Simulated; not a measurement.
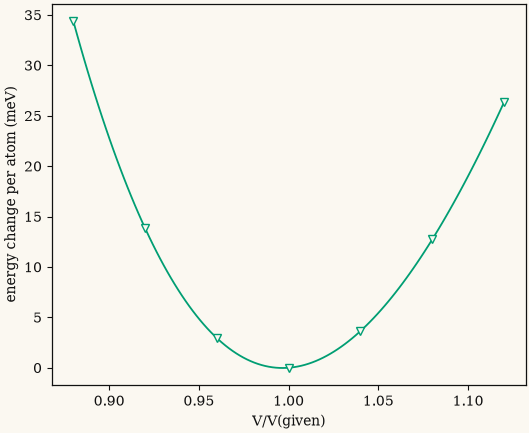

The plot gives the computed energy change per atom against V/V(given) for Yb, space group P6_3/mmc (No. 194).

Structure:
```cif
data_structure
_symmetry_space_group_name_H-M 'P 1'
_symmetry_Int_Tables_number 1
_cell_length_a 3.5682
_cell_length_b 3.5682
_cell_length_c 5.8543
_cell_angle_alpha 90.000
_cell_angle_beta 90.000
_cell_angle_gamma 120.000
_cell_volume 64.55
loop_
_atom_site_label
_atom_site_type_symbol
_atom_site_fract_x
_atom_site_fract_y
_atom_site_fract_z
_atom_site_occupancy
Yb1 Yb 0.33333 0.66667 0.25000 1
Yb2 Yb 0.66667 0.33333 0.75000 1
```

Method: plane-wave DFT, scalar-relativistic PAW made under PBE with cores redone for the functional, no dispersion; the given relaxed cell is scaled uniformly, energy at zero smearing counts from the unscaled cell, pressure at the given Fermi-Dirac smearing is positive in compression. Level: PBEsol, no spin polarisation.

```
       setting    value
   wave cutoff   420 eV
smearing width   0.1 eV
        k mesh  12×12×6
```

V(given) is 32.28 Å³/atom.

This calculation gives: equilibrium volume 32.17 Å³/atom and bulk modulus 20.6 GPa.

Now the level changes from PBEsol to revPBE, each curve being scaled from that level's own relaxed cell. The second calculation uses k mesh 11×11×6. Predict the effect.

The equilibrium volume rises from 32.17 to 37.79 Å³/atom (+17 %) and the bulk modulus falls from 20.6 to 15.7 GPa (−24 %).

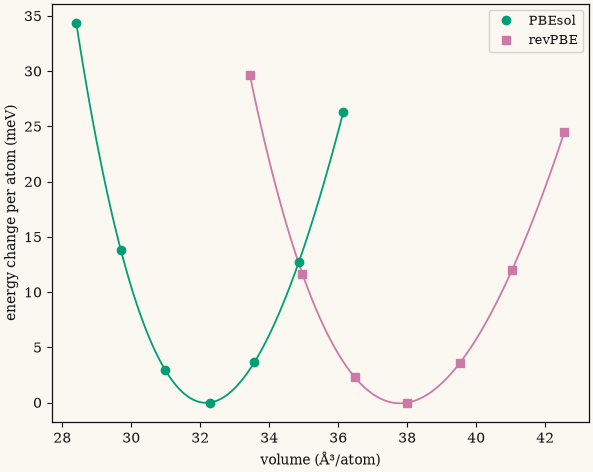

The two results together.

V0 and the bulk modulus come from third-order Birch–Murnaghan fits.

Wall times with 2 atoms in the input: revPBE equation of state (7 runs), 2.2 to 3.6 s each on 2 threads of Intel Xeon 6975P-C (Granite Rapids); PBEsol equation of state (7 runs), 4.2 to 7.3 s each on 2 threads of Arm Neoverse V1. This isn't a like-for-like benchmark. The hosts were shared, and the program was a development build.
